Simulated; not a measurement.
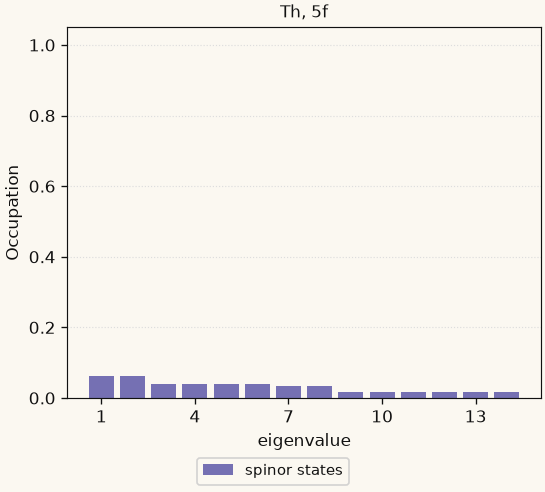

Eigenvalues of the local occupation matrix of the f shell (Löwdin-orthogonalised atomic projectors).

The input:

```
crystal:
  lattice:
    - [3.8897495449, 0.0, 0.0]
    - [0.0, 3.8897495449, 0.0]
    - [0.0, 0.0, 3.8897495449]
  atoms:
    - { symbol: Th, position: [0.0, 0.0, 0.0] }
    - { symbol: Te, position: [0.5, 0.5, 0.5] }
basis:
  ecutwfc: 420
  ecutrho_ratio: 4
kpoints:
  mp_grid: { grid: [6, 6, 6] }
hamiltonian:
  xc: pbesol
scf:
  occupations: { method: gaussian, width: 0.05 }
output:
  forces: true
  stress: true
  eigenvalues: true
  populations: true
  hubbard: { sites: [{ species: Th, l: f }] }
  topological_invariants: true
magnetization:
  noncollinear: true
  spin_orbit: true
```

Run as:
```bash
dft run input.yaml --threads 4 --pin off --max-ram 9216MiB --backend cpu --events-out ev --progress --plain --runs-dir out
```

### How many states of the shell are filled, counting eigenvalues over 0.6?

Counting eigenvalues over 0.6 as filled, Th has 0 filled f states (f⁰); the eigenvalues sum to 0.5. The small eigenvalues come from mixing with neighbours' orbitals.

The cell is at −6 GPa in this functional.

Timing: the PBEsol single point with spin-orbit coupling behind this (2 atoms in its input) took 21 s of wall time on 4 threads of Arm Neoverse V2, with a peak memory of 0.82 GiB. The host was shared with other jobs. The program was a development build.
